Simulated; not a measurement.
# Run report: MgS, single-point calculation

MgS (Fm-3m, 2 atoms in the cell), computed with DFT, PBEsol, plane waves, PAW, no spin polarisation.

The structure was built on a prototype by a generator. The geometry comes from this level: r2SCAN. Figures and captions count atoms from 1; the log counts them from 0 in places.

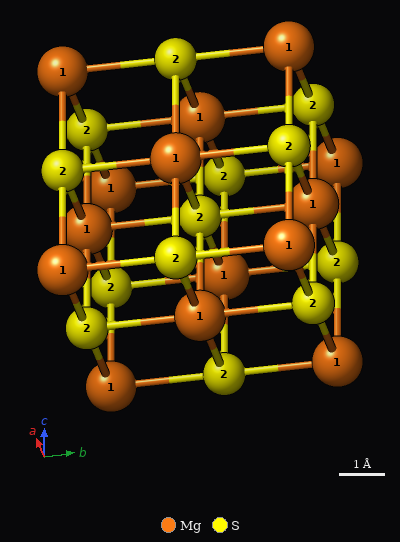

Fig. 1: The structure as given in the input (ball-and-stick view of the cell 4 times as large as that of the calculation, set on its symmetry axes, seen at an oblique angle; atoms are numbered from 1 in the order of the input).

**Input**
```yaml
crystal:
  lattice:
    - [0.0, 2.6015179373, 2.6015179373]
    - [2.6015179373, 0.0, 2.6015179373]
    - [2.6015179373, 2.6015179373, 0.0]
  atoms:
    - { symbol: Mg, position: [0.0, 0.0, 0.0] }
    - { symbol: S, position: [0.5, 0.5, 0.5] }
kpoints:
  mp_grid: { grid: [6, 6, 6] }
hamiltonian:
  xc: pbesol
scf:
  occupations: { method: fixed }
  n_extra_bands: 4
output:
  forces: true
  stress: true
  eigenvalues: true
```

Run as:
```bash
dft run input.yaml --threads 4 --pin off --max-ram 3686MiB --backend cpu --events-out ev --progress --plain --runs-dir out
```

**Log**
```
scf.n_extra_bands = 4 over 8 filled bands (N_el = 16.0): the run solves 12 bands
Engine: dft, x86_64-unknown-linux-gnu
Pseudopotentials: kind: paw
Pseudopotential: Mg, paw, valence charge 10, recommended cutoff 420 eV (normal), Mg.paw
Pseudopotential: S, paw, valence charge 6, recommended cutoff 420 eV (normal), S.paw
Functional definition: PBEsol
  exchange = pbesol_x
  correlation = pbesol_c
Crystal: 2 atoms, lattice volume = 35.214 Å³
Basis set: ecut = 420 eV, 701 PW (Γ), exchange–correlation on 50×50×50 points (8 copies of the dense FFT grid, shifted against one another)
Bands: 12, of which v1, the nominal top of the filled ones, is band 8 counted from 1 (7 counted from 0)
Symmetry: 48 space group operations
Space group: Fm-3m (ITA 225), of the structure as read, at distance tolerance 3.3e-5 Å
k-points: 16 of 216
Non-local potential: Mg, projectors of the file, l = 0: 3, l = 1: 2, l = 2: 1
Non-local potential: S, projectors of the file, l = 0: 2, l = 1: 2, l = 2: 2
PAW form: soft (Blöchl's): semilocal exchange-correlation on the pseudo side does not see the compensation charge
PAW frozen core: Mg, regenerated for the run's functional, and the local potential with it (the file was generated under x = pbe(κ = 0.804, μ = 0.2195149727645171), c = pbe(β = 0.06672455060314922))
PAW frozen core: S, regenerated for the run's functional, and the local potential with it (the file was generated under x = pbe(κ = 0.804, μ = 0.2195149727645171), c = pbe(β = 0.06672455060314922))
PAW one-centre angular grid: Mg, 110 points (default); XC on 64 Gauss nodes
PAW one-centre angular grid: S, 110 points (default); XC on 64 Gauss nodes
Initial density: superposition of atomic densities (neutral atoms: chi_scale 0, normalization atom), corrected by the library's trained network
Initial wavefunctions: pseudopotential atomic-orbital guess
Functional: x = pbesol(κ = 0.804, μ = 0.12345679012345678), c = pbesol(β = 0.046)
SCF iter   1: F=—  HF=-2799.916301 eV  |F-HF|=—  |Δ(HF+E_count)|=         —  Δρ=3.74e-3  dr2=6.89e-3  ethr=1.77e-3  ⟨swp⟩=5.1  Hψ=1024  notcnv=0  defer=24
preconditioner: auto → none  [insulator: Δε(μ)=2.638 eV  Ē_g=11.643 eV  n_scr=8 (ndim 8)  ℏωp=17.7 eV  f_vac=0.000  ε∞_Penn≈3.3]
SCF iter   2: F=—  HF=-2799.913455 eV  |F-HF|=—  |Δ(HF+E_count)|=   2.85e-3  Δρ=1.11e-3  dr2=2.88e-4  ethr=4.30e-5  ⟨swp⟩=2.0  Hψ=412  notcnv=0  defer=28
SCF iter   3: F=—  HF=-2799.913456 eV  |F-HF|=—  |Δ(HF+E_count)|=   1.20e-6  Δρ=3.69e-4  dr2=2.70e-5  ethr=1.80e-6  ⟨swp⟩=2.4  Hψ=283  notcnv=0  defer=28
SCF iter   4: F=—  HF=-2799.913477 eV  |F-HF|=—  |Δ(HF+E_count)|=   2.12e-5  Δρ=4.91e-5  dr2=5.26e-7  ethr=1.69e-7  ⟨swp⟩=1.0  Hψ=192  notcnv=0
iter 5 did not close the SCF: its close was put off for the readings that it lacked (scf_convergence_deferred on its scf_iter line)
SCF iter   5: F=-2799.913478 eV  HF=-2799.913478 eV  |F-HF|=1.40e-9  |Δ(HF+E_count)|=   3.12e-7  Δρ=4.33e-6  dr2=2.11e-9  ethr=3.29e-9  ⟨swp⟩=2.4  Hψ=280  notcnv=0
SCF iter   6: F=-2799.913478 eV  HF=-2799.913478 eV  |F-HF|=3.27e-11  |Δ(HF+E_count)|=   2.03e-9  Δρ=3.64e-7  dr2=5.27e-11  ethr=1.32e-11  ⟨swp⟩=3.9  Hψ=829  notcnv=0
SCF 1 converged in 6 iterations: F = -2799.913478 eV  dr2 = 5.27e-11
  greatest PAW one-centre occupation: 1.000 electrons in one spin orbital (limit 2), on the Mg atom at site 0 (counted from 0), in its partial waves of l = 0
```

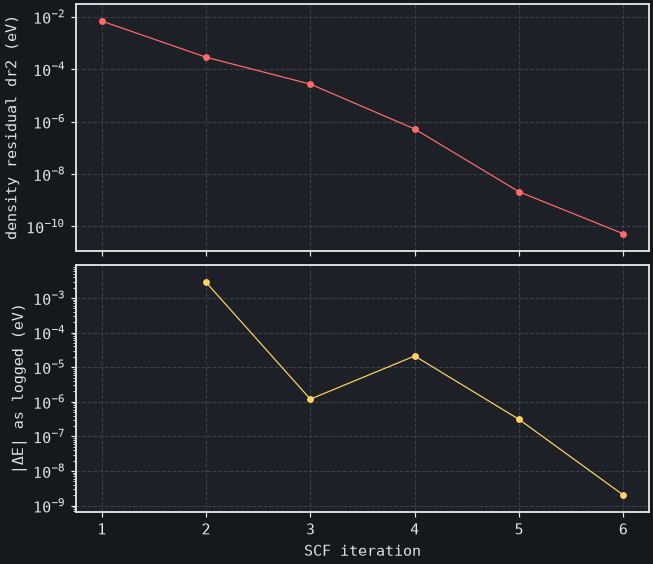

Fig. 2: Convergence of the self-consistent field: density residual dr2 and size of the energy change against the SCF iteration. The residual falls at every step.

```
SCF converged after 6 iterations
Free energy (F): -2799.913478 eV
Harris-Foulkes:  -2799.913478 eV  (|F-HF|=3.27e-11)
Internal energy: -2799.913478 eV  (E = F + TS)
E sigma→0 (E₀):  -2799.913478 eV
Fermi energy:    6.338553 eV
--- Per-component energies (eV) ---
  E_band       = -330.811257
  E_kinetic    = 184.864703
  E_local      = -1665.631834  (includes V_loc(G=0)·N_el)
  E_nonlocal   = 124.244646
  E_hartree    = 592.291405
  E_xc         = -126.299477
  E_vxc        = -126.559969  (∫ρ·V_xc dr)
  E_paw        = -865.710727  (= ΣΔE_a)
  E_vpaw       = -32.311666  (= ΣTr[D̂ρ^β])
  E_aug_tail   = -0.000001  (compensation charges beyond the density's cutoff)
  E_ewald      = -1043.793004
  E_core_change = 0.120812  (= ΣΔE_core)
  E_smearing   = -0.000000  (= −TS)
  E_closure    = -0.000000  (closes the sum)
  Σ components = -2799.913478   (vs F -2799.913478, Δ=0.00e0)
--- Forces (eV/Å), atoms counted from 1 ---
  atom   1  Mg    -0.00000000    -0.00000000     0.00000000
  atom   2  S      0.00000000    -0.00000000    -0.00000000
  max |Σ_I F_I| component: 1.99e-30 eV/Å
--- Stress (GPa, compression-positive) ---
       -0.896978       0.000000       0.000000
        0.000000      -0.896978       0.000000
       -0.000000      -0.000000      -0.896978
  P = ⅓ Tr σ = -0.8970 GPa (-8.970 kbar)
--- Band table (eV; the first three rows and the last of 16) ---
  k-point 0: bands = ["-67.9867", "-34.9269", "-34.9269", "-34.9269", "-6.3430", "6.3386", "6.3386", "6.3386", "9.9323", "14.1499", "14.1499", "14.1499"]
  k-point 1: bands = ["-67.9866", "-34.9286", "-34.9271", "-34.9271", "-6.0747", "4.6819", "6.1671", "6.1671", "11.0334", "13.8576", "14.4197", "14.4197"]
  k-point 2: bands = ["-67.9865", "-34.9320", "-34.9276", "-34.9276", "-5.4260", "2.4486", "5.8711", "5.8711", "10.9724", "13.5634", "13.5634", "15.6014"]
  k-point 15: bands = ["-67.9863", "-34.9321", "-34.9303", "-34.9295", "-4.6045", "2.5339", "3.7186", "4.0942", "10.6847", "12.4133", "15.3913", "15.9929"]
```

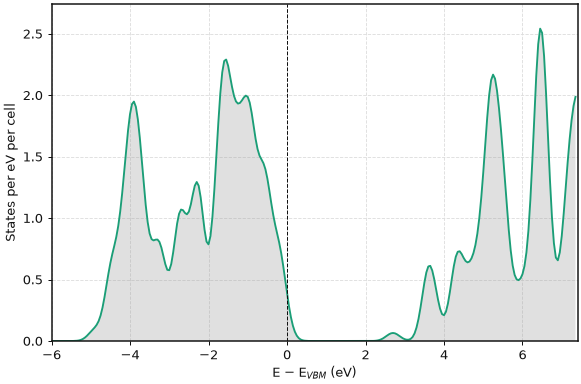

Fig. 3: Density of states (the curve is built from the levels of the k mesh with Gaussians 0.4 eV wide, which also blur the band edges), with energies from the valence-band top. There is a gap of 2.70 eV on the k-point mesh. Small ripples come from the finite k-point mesh.

**Key numbers**

```csv
quantity,value
outcome,converged
space group (tolerance 0.01 Å),Fm-3m (225)
electrons treated,16
free energy,−2799.9135 eV
Fermi energy,6.339 eV
gap on the k-point mesh,2.70 eV
pressure,−0.90 GPa
largest force (length of the vector),under 0.001 eV/Å
hardware,"4 threads of an x86-64 CPU, shared host"
wall time,0.95 s (CPU time 1.7 s)
peak memory,0.29 GiB
```
